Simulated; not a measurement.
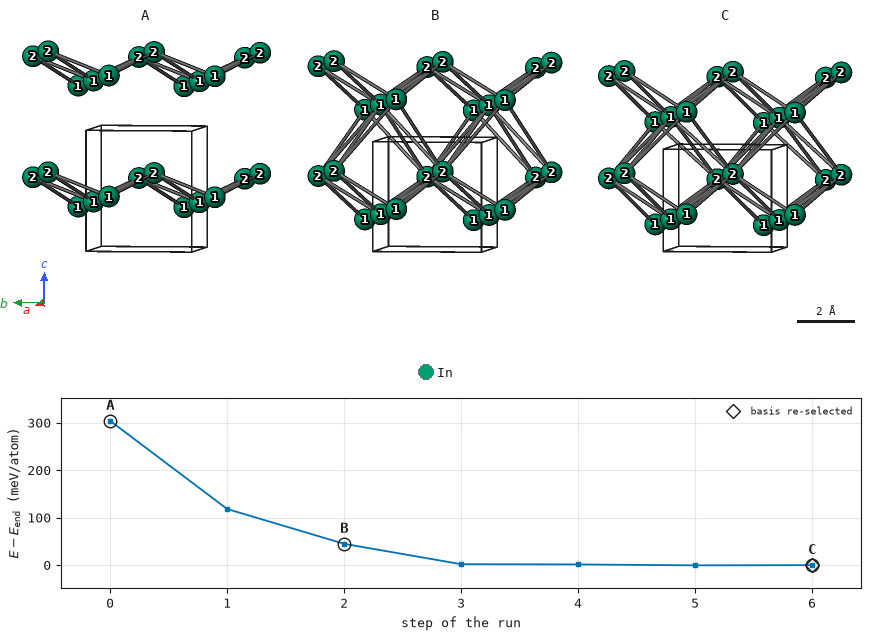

Frames of a relaxation of a crystal of In (a generated structure, set up in P4/nmm) (coarse preliminary run), marked on the history of the run. The picture is a ball-and-stick view of the cell of the calculation, repeated 1 × 1 × 2 with one cell outlined, seen from a free direction.

All numbers below come from DFT PBE, scalar-relativistic, plane waves, PAW.

Input
```yaml
crystal:
  lattice:
    - [3.80459691, 0.0, 0.0]
    - [0.0, 3.80459691, 0.0]
    - [0.0, 0.0, 4.3064575]
  atoms:
    - { symbol: In, position: [0.5, 0.0, 0.39079711] }
    - { symbol: In, position: [0.0, 0.5, 0.60920289] }
basis:
  ecutwfc: 420
kpoints:
  mp_grid: { grid: [4, 4, 4] }
hamiltonian:
  xc: pbe
scf:
  occupations: { method: gaussian, width: 0.1 }
  lower_state_search: "off"
output:
  forces: true
  stress: true
  eigenvalues: true
relax:
  adjacent_minimum: "off"
  f_tol: 0.04
  max_steps: 70
  cell: { stress_tol: 0.4 }
```

Run as
```bash
dft run input.yaml --threads 1 --pin off --max-ram 2560MiB --backend cpu --events-out ev --progress --plain --runs-dir out
```

What happens along the run?

Answer. The largest moves relative to the cell, 0.37 Å, are those of In1 and In2. In1 goes along −c. The volume changes by −11.4 %, with a = b 3.805 → 3.894 Å (+2.3 %), c 4.306 → 3.641 Å (−15.5 %). Some distances before and after: In1–In2 4.309 → 3.467 Å, In1–In2 (another image) 2.850 → 3.152 Å. Bond angles that change, for instance: In2–In1–In2 141.5° → 121.8°, In2–In1–In2 83.7° → 76.3°. The space group stays P4/nmm (No. 129). The energy falls by 304 meV per atom in 5 accepted moves (6 points after the start). The largest force component goes from 0.96 to 0.00072 eV/Å. Pressure: 4.43 GPa at the start and −0.03 GPa at the end. The SCF was repeated once at an unchanged geometry on a basis and grid sized afresh for the cell, which shifted the energy by 0.4 meV per atom at most. The run took 9.8 s on 1 thread of Arm Neoverse V1, with other jobs on the host, peak memory 0.3 GiB. Energy changes below include the shifts from bases selected anew. From step 0 to 2: In atoms move most (0.29 Å), volume −4.5 %, energy −259 meV per atom. From step 2 to 6: In atoms move most (0.10 Å), volume −7.2 %, energy −45.0 meV per atom.

Limits of the set-up: the k-point mesh may be coarse for a cell with partly filled bands.
